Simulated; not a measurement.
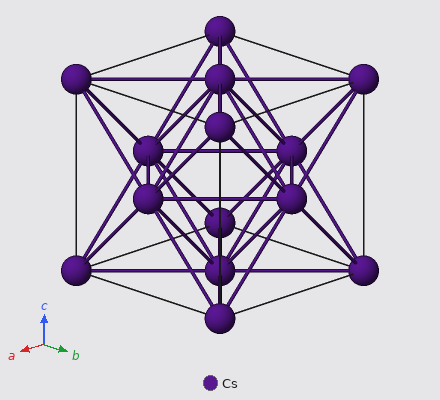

Cs (Fm-3m, No. 225): the end point of a relaxation with DFT, LDA (PW92), plane waves (420 eV) with PAW, scalar-relativistic; the starting structure was generated, so it need not be a known form of this composition.

```cif
data_structure
_symmetry_space_group_name_H-M 'Fm-3m'
_symmetry_Int_Tables_number 225
_cell_length_a 7.2729
_cell_length_b 7.2729
_cell_length_c 7.2729
_cell_angle_alpha 90.000
_cell_angle_beta 90.000
_cell_angle_gamma 90.000
_cell_volume 384.69
loop_
_atom_site_label
_atom_site_type_symbol
_atom_site_symmetry_multiplicity
_atom_site_Wyckoff_symbol
_atom_site_fract_x
_atom_site_fract_y
_atom_site_fract_z
_atom_site_occupancy
Cs1 Cs 4 a 0.00000 0.00000 0.00000 1
```

**What will a Z-contrast image along [221] show? Simulation: incoherent imaging, intensity Z^1.7 per atom, probe width 1.20 Å, thin sample. Shot noise and the speckle of an amorphous layer were added.**

The columns repeat on a centred rectangular net of 1.71 × 5.14 Å (plane group c2mm). All columns are alike (Cs). The shortest distance between visible columns is 1.71 Å in projection. Along the beam the structure repeats every 21.82 Å (by the cell; the image doesn't show it).

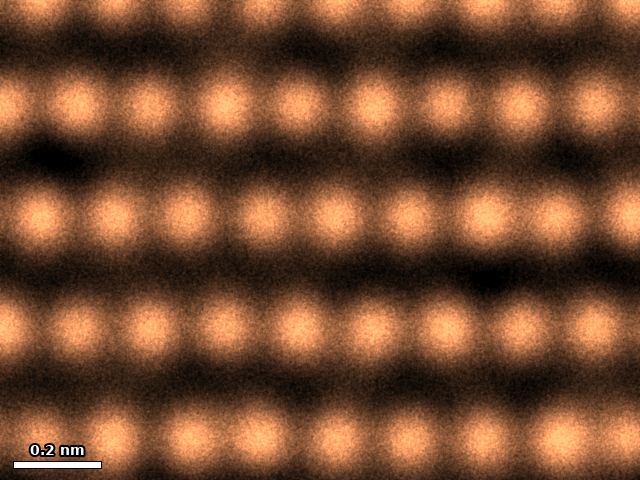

The simulated image.

Timing: the run behind this took 4.1 s on 2 threads (processor not recorded). The program was a development build.
